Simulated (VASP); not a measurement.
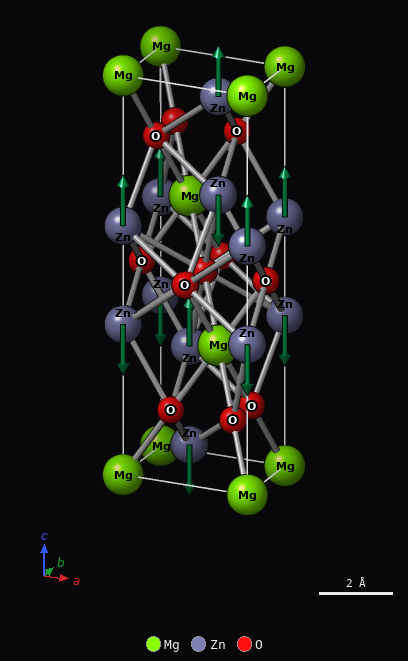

A relaxation of crystalline MgZn₂O₃ (a generated structure, set up in R-3m). The starting structure is drawn; green arrows show the displacements (the part carried along by the change of the cell is left out), 3 times their true length.

A ball-and-stick model of the conventional cell (3 times the calculation's cell), seen slightly off an axis. Lengths and directions refer to the drawn axes.

The run lets cell and atoms move.

The calculation used VASP 6.6.1, Kohn-Sham DFT of a periodic cell, PBE, VASP PAW PBE potentials, recommended.

The input:
```
SYSTEM = MgZn2O3
ALGO     = Fast           ! electronic algorithm
EDIFF    = 1E-4           ! SCF threshold, eV
EDIFFG   = -0.08          ! ionic threshold
ENCUT    = 520            ! plane-wave cutoff, eV
GGA      = PE             ! functional
IBRION   = 2              ! ionic algorithm
ISIF     = 3              ! what is computed and relaxed
ISMEAR   = 0              ! smearing method
LASPH    = .True.         ! aspherical terms in the spheres
LCHARG   = .False.        ! write CHGCAR
LREAL    = .False.        ! projectors in reciprocal space
LWAVE    = .False.        ! write WAVECAR
NELM     = 60             ! most SCF steps
NSW      = 24             ! ionic steps
PREC     = Normal         ! precision mode
SIGMA    = 0.15           ! smearing width, eV
```

Launched with:
```bash
cat potpaw_PBE.64/Mg/POTCAR potpaw_PBE.64/Zn/POTCAR potpaw_PBE.64/O/POTCAR > POTCAR
mpirun -np 1 vasp_std > vasp.out
```

Which element moves most?

Answer. Zinc: up to 0.49 Å, against 0.00 Å for oxygen.

What did the optimiser do to the structure, and how much energy did it gain?

Answer. The energy falls by 7.089 eV per cell of the calculation in 20 geometry steps. Largest force component: 0.35 eV/Å at the start, 0.07 eV/Å at the end. The pressure goes from −5.07 to −0.36 GPa. The largest moves relative to the cell, 0.49 Å, are those of Zn atoms. O and Mg stay in place. The volume changes by −1.9 %, with a = b 4.698 → 5.486 Å (+16.8 %), c 11.255 → 8.098 Å (−28.0 %). Among the contacts that change: Mg–Zn 4.238 → 2.564 Å, O–Zn 2.724 → 1.995 Å, O–Zn 2.729 → 3.119 Å, Mg–O 2.315 → 2.081 Å. Among the angles between lasting bonds that change: O–Mg–O 61.0° → 82.5°, O–Mg–O 119.0° → 97.5°. The space group stays R-3m (No. 166).

Timing: the PBE cell relaxation behind this (6 atoms in its input) needed 1.8 min of wall time on one MPI rank of Intel Xeon 6975P-C (Granite Rapids). The host was shared, so the time is rough.
